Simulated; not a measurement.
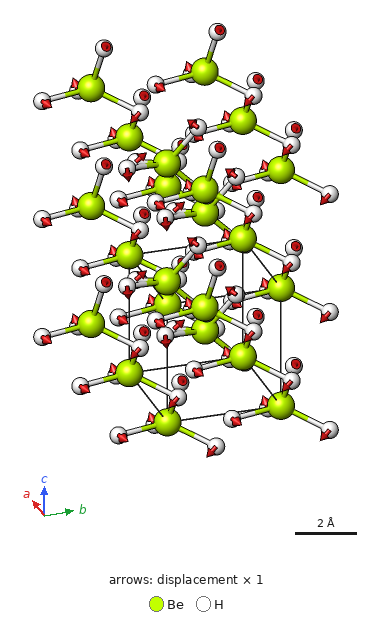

A relaxation of crystalline BeH₄ (a generated structure, set up in P-42_1c) (coarse preliminary run). The starting structure is drawn; red arrows show the displacements (the part carried along by the change of the cell is left out), at their true length.

A ball-and-stick model of the cell of the calculation, repeated 2 × 1 × 2 with one cell outlined, seen from a free direction.

Theory: DFT PBE, scalar-relativistic, plane waves, PAW. Settings: plane-wave cutoff 420 eV; k-point mesh 4 × 4 × 4; occupations gaussian; smearing width 0.1 eV; no spin polarisation; cell and atoms relaxed; force threshold 0.04 eV/Å; at most 70 steps.

> Atoms of which element are displaced furthest, and by how much?

Hydrogen: up to 0.51 Å, against 0.00 Å for beryllium.

> Describe the change and its energy.

The energy falls by 364 meV per atom in 6 accepted moves (7 points after the start). Largest force component: 0.48 eV/Å at the start, 0.0014 eV/Å at the end. Pressure: −18.31 GPa at the start and −0.06 GPa at the end. At 1 point the geometry stayed and the basis and grid were re-selected for the new cell (energy shift of 1.2 meV per atom at most each time). The largest moves relative to the cell, 0.51 Å, are those of H atoms. Be stays in place. Cell: a = b 3.982 → 3.679 Å (−7.6 %), c 4.347 → 3.615 Å (−16.9 %). Volume −29.0 %. Some distances before and after: Be–H 1.923 → 1.584 Å, Be–H 1.814 → 1.584 Å. New near contacts form: Be–H (1.92 → 1.58 Å). The space group (tolerance 0.01 Å) goes from P-42_1c (No. 114) to I4/mmm (No. 139).

Limits of the set-up: the k-point mesh may be coarse for a cell with partly filled bands.

Run time: the PBE cell relaxation behind this (10 atoms in its input) needed 16 s (wall time) on one thread of Arm Neoverse V1, with a peak memory of 0.31 GiB. The command was `dft run input.yaml --threads 1 --pin off --max-ram 2048MiB --backend cpu --events-out ev --progress --plain --runs-dir out`. The host was shared with other jobs. The program was a development build.
